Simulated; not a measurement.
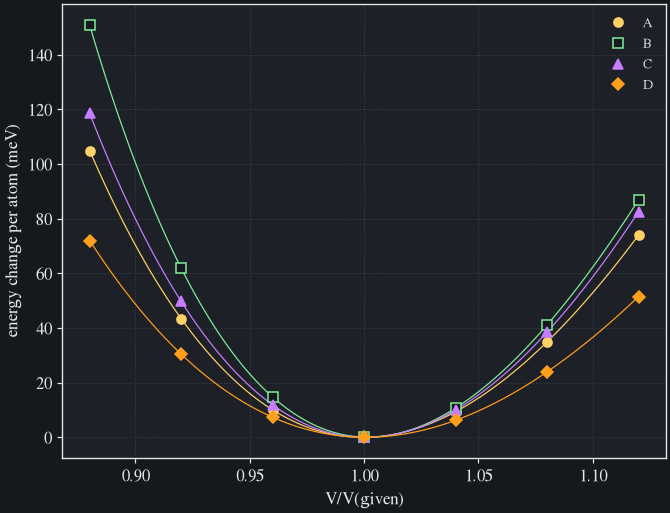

The plot gives the computed energy change per atom against V/V(given), with one curve for each element, for Pd, Ti, Y and Zr (all in space group P6_3/mmc (No. 194)). The labels are replaced by letters.

Computed with an electronic-structure code: plane-wave DFT, scalar-relativistic PAW made under PBE with cores redone for the functional, no dispersion; the given relaxed cell is scaled uniformly, energy at zero smearing counts from the unscaled cell, pressure at the given Fermi-Dirac smearing is positive in compression. Level: PBE, spin-polarised.

- wave cutoff: 420 eV
- smearing width: 0.05 eV

Which letter stands for which compound?

A: Ti; B: Pd; C: Zr; D: Y.

Cost: 28 timed runs behind this (PBE equation of state; inputs of 2 atoms) took 4.3 s to 2.2 min of wall time each (median 5.6 s), on 1 to 4 threads (processor not recorded). The program was a development build.
